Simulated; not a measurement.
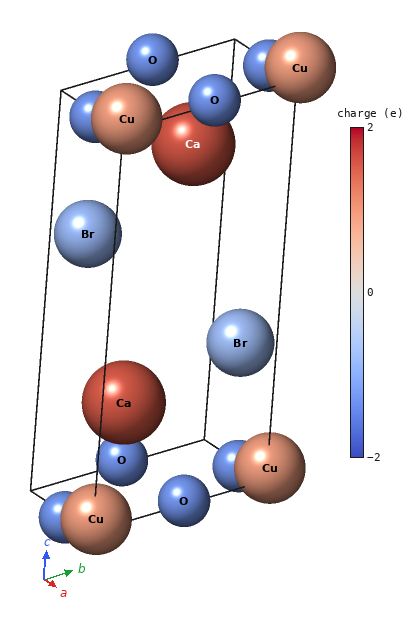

Spheres-only representation of a periodic structure, projected slightly off an axis. Atoms at the boundary of the cell (the run's own, in a reduced setting) (the box) are drawn once for each face, edge or corner they touch. The atoms of this Ca₂CuBr₂O₂ cell are coloured by their Bader charge.

Theory: DFT, PAW plane waves, PBE. Numerical settings: a cutoff energy of 420 eV, k-points about 0.36 Å⁻¹ apart, Fermi-Dirac smearing of 0.1 eV, no spin polarisation.

What charges do the elements carry?

Most positive: Ca; most negative: O. Charges: about Ca +1.5 e; Cu +0.9 e; Br -0.8 to -0.7 e; O -1.2 e.

What is drawn is a known structure type with the cell strained and the atoms shaken on purpose; it hasn't been relaxed. A calculation with the program used it as input.

At this level of theory the cell isn't at rest (force components up to 2.9 eV/Å), so its distances can differ from those at equilibrium, the more so the softer the solid.

Cost: the run behind this (7 atoms in its input) took 65 s on 2 threads (processor not recorded). The command was `dft run input.yaml --threads 2 --pin off --max-ram 2560MiB --backend cpu --events-out ev --progress --plain --runs-dir out`. The program was a development build.
